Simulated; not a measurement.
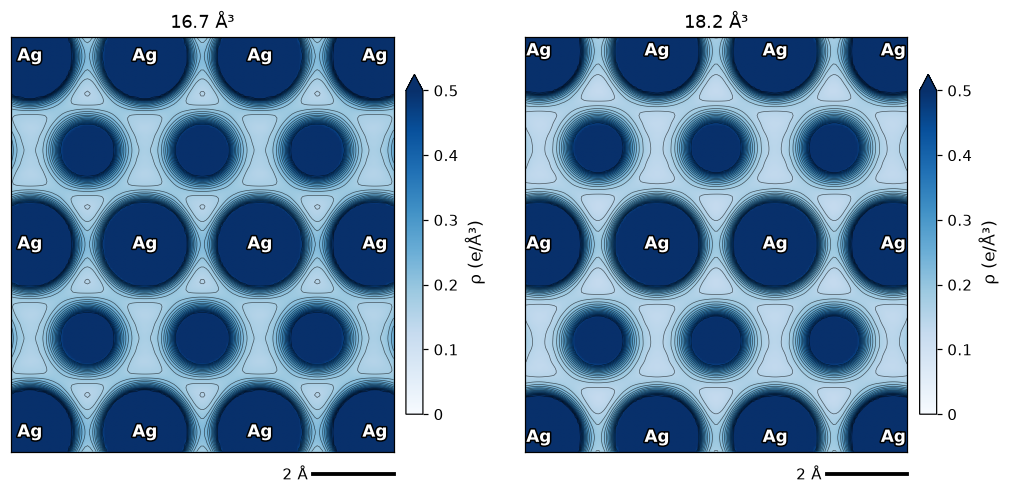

Ag. The valence charge density (pseudo) of cells scaled evenly to different volumes (given per atom above each panel), on the (010) plane of each (indices in the axes of the cell below), at one length scale and on one colour scale.

These are results of an electronic-structure code, DFT, PBE, plane-wave PAW, default files, scalar-relativistic, not measurements.

Core electrons are frozen (PAW), and the valence fields are smoothed inside the atomic spheres.

The largest cell:

```yaml
crystal:
  lattice:
    - [2.94940, 0.00000, 0.00000]
    - [-1.47470, 2.55426, 0.00000]
    - [0.00000, 0.00000, 4.82172]
  atoms:
    - { symbol: Ag, position: [0.33333, 0.66667, 0.25000] }
    - { symbol: Ag, position: [0.66667, 0.33333, 0.75000] }
```

| volume (Å³/atom) | Ag–Ag contact in the plane (Å) | ρ at its midpoint (e/Å³) | pressure (GPa) | 
| --- | --- | --- | --- |
| 16.74 | 2.870 | 0.220 | 7.3 | 
| 17.09 | 2.890 | ? | ? | 
| 18.16 | 2.949 | 0.189 | −1.3 | 

### Estimate the missing row, and compare with the calculation.

Over the known rows ln ρ falls by 1.92 per Å of Ag–Ag distance (the line through the two), which gives 0.212 e/Å³ at 2.890 Å; the calculation gives 0.212 e/Å³. For the pressure, a straight line in volume between the neighbouring rows gives 5.2 GPa; the calculation gives 4.7, lower because pressure rises ever faster on compression.

Cost: 3 timed runs behind this (inputs of 2 atoms) needed 10 to 11 s of wall time each, on one thread of Intel Xeon 6975P-C (Granite Rapids). Launch command: `dft run input.yaml --threads 1 --pin off --max-ram 3072MiB --backend cpu --events-out ev --progress --plain --runs-dir out`. The hosts were shared with other jobs. The program was a development build.
